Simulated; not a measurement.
# Band-structure calculation of CdS

CdS (4 atoms in the cell), computed with DFT, PBE, plane waves, PAW, no spin polarisation.

The structure was built on a prototype by a generator. The geometry comes from this level: r2SCAN (a point of a series of strains). It belongs to a series of runs on one base structure; here: epitaxial_xy strain -0.5%.

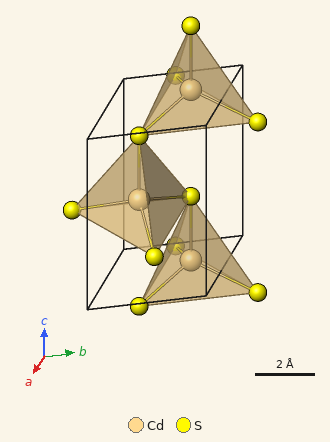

Fig. 1: The input geometry (polyhedral view of the cell of the calculation, seen at an oblique angle; polyhedra are completed across the faces of the cell).

Input:
```yaml
crystal:
  lattice:
    - [4.1437782618, 0.0, 0.0]
    - [-2.0718891309, 3.5886172423, 0.0]
    - [0.0, 0.0, 6.79747124]
  atoms:
    - { symbol: Cd, position: [0.3333333333, 0.6666666667, 0.0001691295] }
    - { symbol: Cd, position: [0.6666666667, 0.3333333333, 0.5001691295] }
    - { symbol: S, position: [0.3333333333, 0.6666666667, 0.3748308705] }
    - { symbol: S, position: [0.6666666667, 0.3333333333, 0.8748308705] }
kpoints:
  mp_grid: { grid: [12, 12, 4] }
  band_path:
    path:
      - [0.0, 0.0, 0.0]
      - [0.5, 0.0, 0.0]
      - [0.3333333333, 0.3333333333, 0.0]
      - [0.0, 0.0, 0.5]
      - [0.5, 0.0, 0.5]
      - [0.3333333333, 0.3333333333, 0.5]
    npoints: 1
hamiltonian:
  xc: pbe
scf:
  occupations: { method: fermi_dirac, width: 0.02 }
  n_extra_bands: 5
output:
  forces: true
  stress: true
  eigenvalues: true
  write_density: true
  write_potential: true
  elf: true
  volumetric_format: npy
```

Hardware: 4 threads of Intel Xeon @ 2.50GHz (Skylake/Cascade Lake), 189 GiB of memory available, shared host.

Command:
```bash
dft run input.yaml --threads 4 --pin off --max-ram 4608MiB --backend cpu --events-out ev --progress --plain --runs-dir out
```

Output:
```
scf.n_extra_bands = 5 over 26 filled bands (N_el = 52.0): the run solves 31 bands
Engine: dft, x86_64-unknown-linux-gnu
Pseudopotentials: kind: paw
Pseudopotential: Cd, paw, valence charge 20, recommended cutoff 420 eV (normal), Cd.paw
Pseudopotential: S, paw, valence charge 6, recommended cutoff 420 eV (normal), S.paw
Functional definition: PBE
  parameter kappa = 0.804
  parameter beta = 0.06672455060314922
  exchange = pbe_x(kappa = kappa, mu = beta*pi^2/3)
  correlation = pbe_c(beta = beta)
Crystal: 4 atoms, lattice volume = 101.081 Å³
Basis set: ecut = 420 eV, 1967 PW (Γ), exchange–correlation on 60×60×96 points (8 copies of the dense FFT grid, shifted against one another)
Bands: 31, of which v1, the nominal top of the filled ones, is band 26 counted from 1 (25 counted from 0)
Symmetry: 12 space group operations
Space group: P63mc (ITA 186), of the structure as read, at distance tolerance 4.7e-5 Å
k-points: 57 of 576 (time reversal used)
Non-local potential: Cd, projectors of the file, l = 0: 3, l = 1: 2, l = 2: 2, l = 3: 1
Non-local potential: S, projectors of the file, l = 0: 2, l = 1: 2, l = 2: 2
PAW form: soft (Blöchl's): semilocal exchange-correlation on the pseudo side does not see the compensation charge
PAW one-centre angular grid: Cd, 590 points (default); XC on 64 Gauss nodes
PAW one-centre angular grid: S, 110 points (default); XC on 64 Gauss nodes
Initial density: superposition of atomic densities (neutral atoms: chi_scale 0, normalization atom), corrected by the library's trained network
Initial wavefunctions: pseudopotential atomic-orbital guess
Functional: x = pbe(κ = 0.804, μ = 0.2195149727645171), c = pbe(β = 0.06672455060314922)
SCF iter   1: F=—  HF=-18315.644268 eV  |F-HF|=—  |Δ(HF+E_count)|=         —  Δρ=6.13e-4  dr2=4.83e-4  ethr=1.77e-3  ⟨swp⟩=6.2  Hψ=7228  notcnv=0
preconditioner: auto → Resta (q_TF=auto, 2.442 Å⁻¹)  ε∞=4.9  [insulator: Δε(μ)=1.160 eV  Ē_g=11.248 eV  σ=0.020 eV  W_gap=1.00  n_scr=22 (ndim 8)  ℏωp=22.2 eV  f_vac=0.133  D(μ)=0.00/eV (n_scr^D=0)  ε∞_Penn≈4.9]
SCF iter   2: F=—  HF=-18315.645850 eV  |F-HF|=—  |Δ(HF+E_count)|=   1.58e-3  Δρ=3.19e-4  dr2=1.32e-4  ethr=9.30e-7  ⟨swp⟩=2.9  Hψ=3913  notcnv=0  defer=2
SCF iter   3: F=—  HF=-18315.645923 eV  |F-HF|=—  |Δ(HF+E_count)|=   7.30e-5  Δρ=1.10e-4  dr2=9.83e-6  ethr=2.53e-7  ⟨swp⟩=2.0  Hψ=2734  notcnv=0  defer=2
SCF iter   4: F=—  HF=-18315.646005 eV  |F-HF|=—  |Δ(HF+E_count)|=   8.17e-5  Δρ=4.88e-5  dr2=2.32e-6  ethr=1.89e-8  ⟨swp⟩=2.5  Hψ=2698  notcnv=0  defer=2
SCF iter   5: F=—  HF=-18315.646009 eV  |F-HF|=—  |Δ(HF+E_count)|=   4.01e-6  Δρ=1.10e-5  dr2=1.63e-7  ethr=4.45e-9  ⟨swp⟩=2.0  Hψ=2736  notcnv=0  defer=2
SCF iter   6: F=-18315.646009 eV  HF=-18315.646009 eV  |F-HF|=1.83e-8  |Δ(HF+E_count)|=   2.09e-7  Δρ=3.99e-6  dr2=2.46e-8  ethr=1.92e-10  ⟨swp⟩=11.6  Hψ=11858  notcnv=0
SCF 1 converged in 6 iterations: F = -18315.646009 eV  dr2 = 2.46e-8
  greatest PAW one-centre occupation: 1.000 electrons in one spin orbital (limit 2), on the Cd atom at site 1 (counted from 0), in its partial waves of l = 0
NSCF: frozen V_eff on 6 k-points
SCF converged after 6 iterations
Free energy (F): -18315.646009 eV
Harris-Foulkes:  -18315.646009 eV  (|F-HF|=1.83e-8)
Internal energy: -18315.646009 eV  (E = F + TS)
E sigma→0 (E₀):  -18315.646009 eV
Fermi energy:    7.252286 eV
--- Per-component energies (eV) ---
  E_band       = -1024.176457
  E_kinetic    = 1223.162321
  E_local      = -8088.557683  (includes V_loc(G=0)·N_el)
  E_nonlocal   = 124.367649
  E_hartree    = 3712.743150
  E_xc         = -547.527055
  E_vxc        = -617.866032  (∫ρ·V_xc dr)
  E_paw        = -9367.675515  (= ΣΔE_a)
  E_vpaw       = -1090.778080  (= ΣTr[D̂ρ^β])
  E_aug_tail   = 0.000032  (compensation charges beyond the density's cutoff)
  E_ewald      = -5372.158908
  E_smearing   = -0.000000  (= −TS)
  E_closure    = 0.000000  (closes the sum)
  Σ components = -18315.646009   (vs F -18315.646009, Δ=0.00e0)
--- Forces (eV/Å), atoms counted from 1 ---
  atom   1  Cd    -0.00000000    -0.00000000     0.00011960
  atom   2  Cd     0.00000000     0.00000000     0.00011960
  atom   3  S      0.00000000    -0.00000000    -0.00012377
  atom   4  S     -0.00000000     0.00000000    -0.00012377
  max |Σ_I F_I| component: 8.35e-6 eV/Å
--- Stress (GPa, compression-positive) ---
        1.820152       0.000000      -0.000000
        0.000000       1.820152      -0.000000
       -0.000000      -0.000000       1.449664
  P = ⅓ Tr σ = 1.6967 GPa (16.967 kbar)
--- Band table (eV; the first three rows and the last of 57) ---
  k-point 0: bands = ["-94.6096", "-94.6096", "-55.6824", "-55.6824", "-55.6822", "-55.6822", "-55.6819", "-55.6813", "-5.6074", "-5.1951", "-0.9920", "-0.9799", "-0.9799", "-0.8985", "-0.8985", "-0.5813", "-0.5813", "-0.4966", "-0.4966", "-0.1777", "2.3580", "5.9344", "5.9344", "6.5895", "6.6591", "6.6591", "7.8264", "9.4854", "13.1529", "13.1529", "13.3368"]
  k-point 1: bands = ["-94.6096", "-94.6096", "-55.6823", "-55.6823", "-55.6823", "-55.6823", "-55.6818", "-55.6814", "-5.5459", "-5.2534", "-0.9709", "-0.9709", "-0.9455", "-0.9135", "-0.9135", "-0.5664", "-0.5664", "-0.5065", "-0.5065", "-0.4272", "2.9436", "5.6012", "6.0345", "6.0345", "6.5463", "6.5463", "8.7092", "9.5468", "12.8929", "13.2242", "13.2242"]
  k-point 2: bands = ["-94.6096", "-94.6096", "-55.6823", "-55.6823", "-55.6823", "-55.6823", "-55.6816", "-55.6816", "-5.3981", "-5.3981", "-0.9451", "-0.9451", "-0.9451", "-0.9451", "-0.7684", "-0.7684", "-0.5339", "-0.5339", "-0.5339", "-0.5339", "4.1955", "4.1955", "6.2840", "6.2840", "6.2840", "6.2840", "9.4899", "9.4899", "12.7778", "12.7778", "13.4989"]
  k-point 56: bands = ["-94.6096", "-94.6096", "-55.6827", "-55.6827", "-55.6826", "-55.6826", "-55.6815", "-55.6815", "-5.0933", "-5.0933", "-0.8017", "-0.8017", "-0.7912", "-0.7912", "-0.5737", "-0.5737", "-0.5662", "-0.5662", "-0.0127", "-0.0127", "2.7204", "2.7204", "4.2970", "4.2970", "5.5356", "5.5356", "10.9856", "10.9856", "12.7170", "12.7170", "13.1392"]
```

File bands.tsv:
```
# k_distance	band_0	band_1	band_2	band_3	band_4	band_5	band_6	band_7	band_8	band_9	band_10	band_11	band_12	band_13	band_14	band_15	band_16	band_17	band_18	band_19	band_20	band_21	band_22	band_23	band_24	band_25	band_26	band_27	band_28	band_29	band_30
# fermi_ev = 7.252286
# lock_threshold_ev = 1e-6
# [0, 0, 0] at k_distance = 0.000000
# [0.5, 0, 0] at k_distance = 0.875433
# [0.3333333333, 0.3333333333, 0] at k_distance = 1.380864
# [0, 0, 0.5] at k_distance = 2.492370
# [0.5, 0, 0.5] at k_distance = 3.367802
# [0.3333333333, 0.3333333333, 0.5] at k_distance = 3.873234
# levels_relative_to = fermi_ev
# free_energy_ev = -18315.646009
# largest_residual_norms_ev = 4.929e-4 5.504e-4 3.858e-4 4.294e-4 4.477e-4 5.030e-4 3.745e-4 4.044e-4 5.150e-4 4.791e-4 2.246e-4 2.631e-4 3.103e-4 3.598e-4 3.008e-4 2.948e-4 2.607e-4 2.998e-4 3.305e-4 3.984e-4 8.177e-4 9.203e-4 1.474e-3 1.574e-3 1.619e-3 1.738e-3 7.639e-4 1.232e-3 8.905e-4 1.165e-3 1.316e-3
0.000000	-101.861888	-101.861873	-62.934637	-62.934637	-62.934530	-62.934530	-62.934140	-62.933584	-12.859675	-12.447348	-8.244252	-8.232170	-8.232170	-8.150823	-8.150823	-7.833635	-7.833635	-7.748928	-7.748928	-7.430009	-4.894265	-1.317847	-1.317847	-0.662809	-0.593194	-0.593194	0.574076	2.233108	5.900627	5.900627	6.084505
0.875433	-101.861873	-101.861869	-62.935061	-62.934997	-62.934769	-62.934638	-62.933910	-62.933721	-12.450910	-12.321938	-8.142588	-8.125510	-7.946724	-7.946196	-7.931199	-7.875257	-7.763671	-7.711615	-7.456325	-7.319679	-4.651507	-4.060184	-3.184147	-2.400704	-1.870120	-1.323694	3.073924	3.322524	4.473409	5.694895	6.400206
1.380864	-101.861869	-101.861869	-62.934936	-62.934928	-62.934928	-62.934808	-62.933810	-62.933810	-12.355251	-12.355251	-8.173332	-8.001895	-8.001895	-7.940458	-7.844977	-7.844977	-7.819587	-7.766247	-7.280766	-7.280766	-4.220015	-4.220015	-3.596666	-2.404858	-2.404858	-2.196887	4.042409	4.441207	4.441207	6.548144	6.762679
2.492370	-101.861881	-101.861881	-62.934572	-62.934572	-62.934572	-62.934572	-62.933848	-62.933848	-12.650418	-12.650418	-8.197403	-8.197403	-8.197403	-8.197403	-8.020654	-8.020654	-7.786186	-7.786186	-7.786186	-7.786186	-3.056773	-3.056773	-0.968265	-0.968265	-0.968265	-0.968265	2.237643	2.237643	5.525527	5.525527	6.246651
3.367802	-101.861871	-101.861871	-62.935049	-62.935049	-62.934710	-62.934710	-62.933807	-62.933807	-12.377313	-12.377313	-8.110173	-8.110173	-8.032381	-8.032381	-7.860560	-7.860560	-7.747186	-7.747186	-7.403443	-7.403443	-4.648720	-4.648720	-1.921915	-1.921915	-1.892043	-1.892043	2.856939	2.856939	4.770532	4.770532	7.249323
3.873234	-101.861869	-101.861869	-62.934940	-62.934940	-62.934862	-62.934862	-62.933784	-62.933784	-12.345606	-12.345606	-8.053939	-8.053939	-8.043448	-8.043448	-7.825987	-7.825987	-7.818527	-7.818527	-7.265001	-7.265001	-4.531925	-4.531925	-2.955256	-2.955256	-1.716671	-1.716671	3.733288	3.733288	5.464680	5.464680	5.886914
```

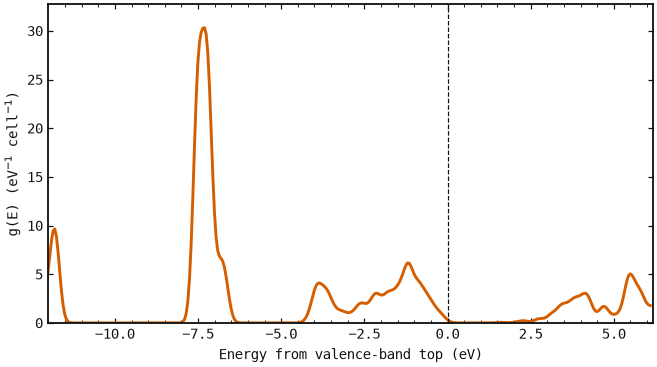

Fig. 2: Density of states (the curve is built from the levels of the k mesh with Gaussians 0.3 eV wide, which also blur the band edges), with energies from the valence-band top. There is a gap of 1.17 eV on the k-point mesh. Small ripples come from the finite k-point mesh.

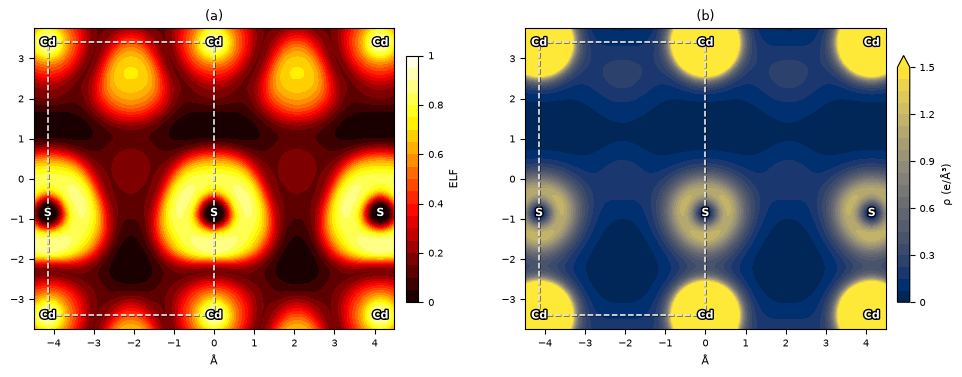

Fig. 3: (a) electron localisation function; (b) valence pseudo-density on the (010) plane of the conventional cell. Atoms in the plane: Cd and S. Cd–S (2.55 Å): ρ is about 0.41 e/Å³ halfway; the ELF is about 0.35 at the midpoint. Away from the nuclei the density in this plane falls to 0.02 e/Å³ at its lowest. The strong features right at Cd lie inside the PAW spheres (semicore, d or f shells) and say nothing about bonding. Core electrons are frozen (PAW), so the fields are smoothed inside the atomic spheres.

Results in brief:

```csv
quantity,value
outcome,converged
space group (tolerance 0.01 Å),P6₃mc (186)
electrons treated,52
free energy,−18315.6460 eV
Fermi energy,7.252 eV
gap on the k-point mesh,1.17 eV
pressure,1.70 GPa
largest force (length of the vector),under 0.001 eV/Å
wall time,8.9 s (CPU time 32 s)
peak memory,0.48 GiB
```
